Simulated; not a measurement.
**LiEu₈F₁₆ (cell with a defect): density, localisation and related maps**

Input

```
crystal:
  lattice:
    - [0.0, 5.7887931335, -5.7887931335]
    - [5.7887931335, 5.7887931335, 0.0]
    - [5.7887931335, 0.0, -5.7887931335]
  atoms:
    - { symbol: Eu, position: [-0.002402305, -0.0029002985, 0.4999150849], spin: 7.43 }
    - { symbol: Eu, position: [0.0, 0.5, 0.5], spin: 7.43 }
    - { symbol: Eu, position: [0.493919444, -0.0053498587, 0.4996666003], spin: 7.43 }
    - { symbol: Eu, position: [0.5, 0.5, 0.5], spin: 7.43 }
    - { symbol: Eu, position: [0.0, 0.0, 1.0], spin: 7.43 }
    - { symbol: Eu, position: [0.0, 0.5, 1.0], spin: 7.43 }
    - { symbol: Eu, position: [0.4948118672, 0.0079243386, 0.9931497208], spin: 7.43 }
    - { symbol: Eu, position: [0.5079183503, 0.5087195906, 1.0057186482], spin: 7.43 }
    - { symbol: F, position: [0.375, 0.375, 0.375] }
    - { symbol: F, position: [0.375, 0.875, 0.375] }
    - { symbol: F, position: [0.875, 0.375, 0.375] }
    - { symbol: F, position: [0.8703053924, 0.8776611102, 0.3744225251] }
    - { symbol: F, position: [0.375, 0.375, 0.875] }
    - { symbol: F, position: [0.3766372224, 0.8679639009, 0.884836436] }
    - { symbol: F, position: [0.8878259419, 0.3656109108, 0.8836738719] }
    - { symbol: F, position: [0.8638135463, 0.8754657283, 0.8776032968] }
    - { symbol: F, position: [0.125, 0.125, 0.125] }
    - { symbol: F, position: [0.125, 0.625, 0.125] }
    - { symbol: F, position: [0.625, 0.125, 0.125] }
    - { symbol: F, position: [0.6355184225, 0.6083165902, 0.1374193044] }
    - { symbol: F, position: [0.125, 0.125, 0.625] }
    - { symbol: F, position: [0.1108407588, 0.6170141309, 0.629489886] }
    - { symbol: F, position: [0.6208011728, 0.1228982926, 0.6295889426] }
    - { symbol: F, position: [0.6152486954, 0.6254288253, 0.6270077007] }
    - { symbol: Li, position: [0.743244586, 0.7466400201, 0.7587743242] }
  host:
    lattice:
      - [0.0, 2.8943965667, 2.8943965667]
      - [2.8943965667, 0.0, 2.8943965667]
      - [2.8943965667, 2.8943965667, 0.0]
    atoms:
      - { symbol: Eu, position: [0.0, 0.0, 0.0] }
      - { symbol: F, position: [0.25, 0.25, 0.25] }
      - { symbol: F, position: [0.75, 0.75, 0.75] }
basis:
  ecutwfc: 420
  xc_grid: 2
kpoints:
  mp_grid: { grid: [2, 2, 2], shift: [0.0, 0.0, 0.0] }
hamiltonian:
  xc: pbesol
  hubbard: { sites: [{ species: Eu, l: f, u_eff: 4.0 }] }
scf:
  occupations: { method: gaussian, width: 0.02 }
  lower_state_search: "off"
output:
  forces: true
  stress: false
  eigenvalues: true
  populations: true
  charged_corrections: { defect_position: [0.75, 0.75, 0.75] }
  write_density: true
  write_potential: true
  elf: true
  volumetric_format: npy
magnetization:
  spin_polarized: true
relax:
  adjacent_minimum: "off"
  f_tol: 0.03
  max_steps: 40
```

Launched as:

```sh
dft run input.yaml --threads 8 --pin off --max-ram 14336MiB --backend cpu --events-out ev --progress --plain --runs-dir out
```

The fields are those of the run's last geometry, not of the input's.

Built by placing these elements on a known structure type; Hubbard U of 4 eV on Eu f only; spin-polarised.

All numbers below come from an electronic-structure code, DFT PBEsol+U, scalar-relativistic, plane waves, PAW.

The density is the valence pseudo-density of a PAW calculation; it isn't the true density close to the nuclei.

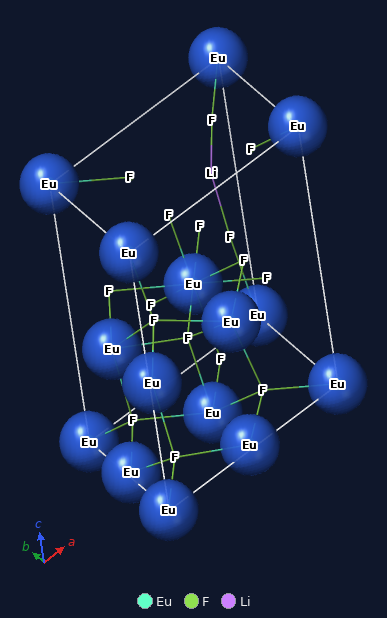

Figure 1. Isosurface of the magnetisation density (up minus down) at +0.2 e/Å³ (blue), seen slightly off an axis. Sticks mark near contacts.

> Which atoms carry the moments, and with what signs?

The spin density sits on Eu: +6.7 μB (×8) in one cell of 25 atoms: parallel moments (a ferromagnetic arrangement) in this solution. The cell of the calculation (25 atoms) carries 57.0 μB of net spin moment.

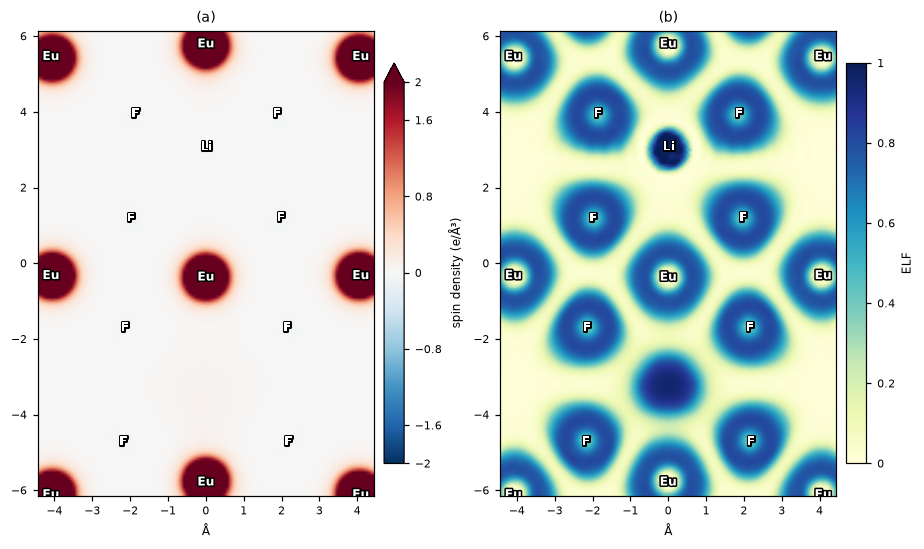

Figure 2. (a) spin density; (b) electron localisation function on the (11̄0) plane of the calculation cell.

> Interpret the plot.

- The plane passes through Eu, F and Li nuclei.
- Li–F (2.05 Å): the ELF peaks at about 0.80 in the valence shell of F, 0.6 Å from its nucleus, and is about 0.40 at the midpoint (an ionic contact with no shared pair).
- Eu–F (2.38 Å): the ELF is about 0.15 at the midpoint: no shared electron pair shows on this line.
- Eu–F (2.43 Å): the ELF is about 0.10 at the midpoint (no localised pair shows between them).
- Eu–F (2.52 Å): the ELF is about 0.10 at the midpoint; no shared electron pair shows on this line.
- Eu–F (2.60 Å): the ELF is about 0.10 at the midpoint: no localised pair shows between them.
- The ELF has a maximum of about 0.95 in the space between the atoms, 2.6 Å from 14 Eu and F atoms, on no atom or two-centre bond.
- The features right at Eu and Li lie inside the PAW spheres, where the map follows smoothed inner orbitals and isn't to be read closely.

> Does the calculation give a band gap?

It is gapped, with a Kohn–Sham gap of 0.26 eV on the k-point mesh (the band edges may lie off the mesh, which would make the gap smaller).

Cost: the PBEsol+U relaxation behind this (25 atoms in its input) took 95 s of wall time on 8 threads of Intel Xeon 6975P-C (Granite Rapids), with a peak memory of 3.1 GiB. The machine was shared, and the program was a development build.
